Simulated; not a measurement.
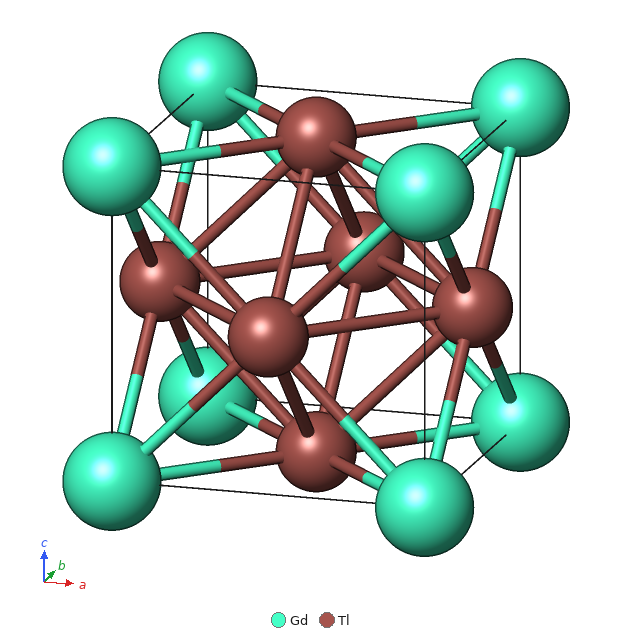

We look at a ball-and-stick model of the crystal slightly off an axis. The wireframe shows the conventional unit cell.

GdTl3, Cu₃Au (L1₂) type, space group Pm-3m (No. 221), a = 4.805 Å, b = 4.805 Å, c = 4.805 Å, α = 90.00°, β = 90.00°, γ = 90.00°. The model was built from a structure type known for this compound. Earlier steps of the study, as a rule a relaxation of our own, may have changed the cell and positions, so they can lie some per cent off the listed ones. It was run through an electronic-structure code as a DFT input.

This one geometry was computed with an electronic-structure code (DFT, plane waves, PAW) at four levels of theory: PBE+U (U_eff = 7.00 eV on Gd f), PBE+U (U_eff = 2.00 eV on Gd f), PBE+U (U_eff = 6.00 eV on Gd f) and PBE+U (U_eff = 3.00 eV on Gd f).

Q: How does the band gap change with the level of theory?

A: All levels give a metal.

Q: Collect the results in a table.

A:
| level | cutoff (eV) | k-mesh of the run's cell | gap (eV) | pressure (GPa) | absolute moment (μB/atom) |
| --- | --- | --- | --- | --- | --- |
| PBE+U (U_eff = 7.00 eV on Gd f) | 420 | 6×6×3 | metal | 0.0 | 1.87 |
| PBE+U (U_eff = 2.00 eV on Gd f) | 420 | 6×6×3 | metal | -0.1 | 1.85 |
| PBE+U (U_eff = 6.00 eV on Gd f) | 420 | 6×6×3 | metal | 0.0 | 1.87 |
| PBE+U (U_eff = 3.00 eV on Gd f) | 420 | 6×6×3 | metal | -0.1 | 1.86 |

Gaps are taken on the k-mesh or band path of each run.

Cost: 4 timed runs behind this (inputs of 8 atoms) took 23 s to 2.9 min of wall time each, on 2 threads of Arm Neoverse V2. Launch command: `dft run input.yaml --threads 2 --pin off --max-ram 2662MiB --backend cpu --events-out ev --progress --plain --runs-dir out`. The hosts were shared, so the times are rough. The program was a development build.
